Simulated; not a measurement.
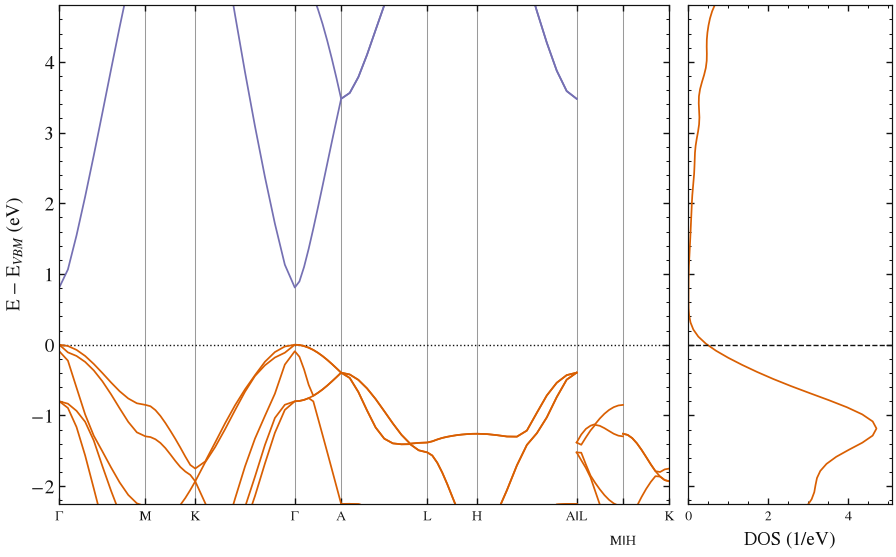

Band structure and density of states. Energies are counted from the top of the valence band. The DOS curve is built from the levels of the k mesh with Gaussians 0.55 eV wide, which also blur the band edges; ripples of that width can come from the mesh.

### Which Bravais lattice do the labels of the path belong to?

A hexagonal (primitive) lattice: the path Γ–M–K–Γ–A–L–H–A|L–M|H–K runs through the special points of its Brillouin zone.

System: wurtzite ZnO, space group P6_3mc (No. 186), 4 atoms in the cell, relaxed with r2SCAN.

Space group P6_3mc (No. 186). a = 3.235 Å, b = 3.235 Å, c = 5.211 Å, α = 90.00°, β = 90.00°, γ = 120.00°
| atom | site | symmetry | x | y | z |
| --- | --- | --- | --- | --- | --- |
| Zn | 2b | 3m. | 0.3333 | 0.6667 | 0.9977 |
| O | 2b | 3m. | 0.3333 | 0.6667 | 0.3773 |

PBE, built-in PAW set, no spin polarisation, no spin-orbit coupling, 12×12×6 k mesh, 420 eV cutoff, Fermi-Dirac smearing of 0.02 eV.

### Read off the fundamental gap and say whether it is direct.

The material is gapped. The gap along this path is 0.81 eV and direct: both edges lie at Γ.

### How many bands meet at the valence-band top?

Two bands meet at the valence-band top at Γ: it is doubly degenerate (spin aside). The next level lies only 0.09 eV lower.

### What are the direct gaps at Γ and A?

The direct gaps are 0.81 eV at Γ and 3.87 eV at A.

LDA, GGA and most meta-GGA functionals understate gaps. The cell is at 6 GPa in this functional.

Run time: the PBE band structure behind this (4 atoms in its input) needed 3.6 s on 4 threads of Arm Neoverse V1, with a peak memory of 0.41 GiB. Command: `dft run input.yaml --threads 4 --pin off --max-ram 7372MiB --backend cpu --events-out ev --progress --plain --runs-dir out`. The host was shared, so the time is rough. The program was a development build.
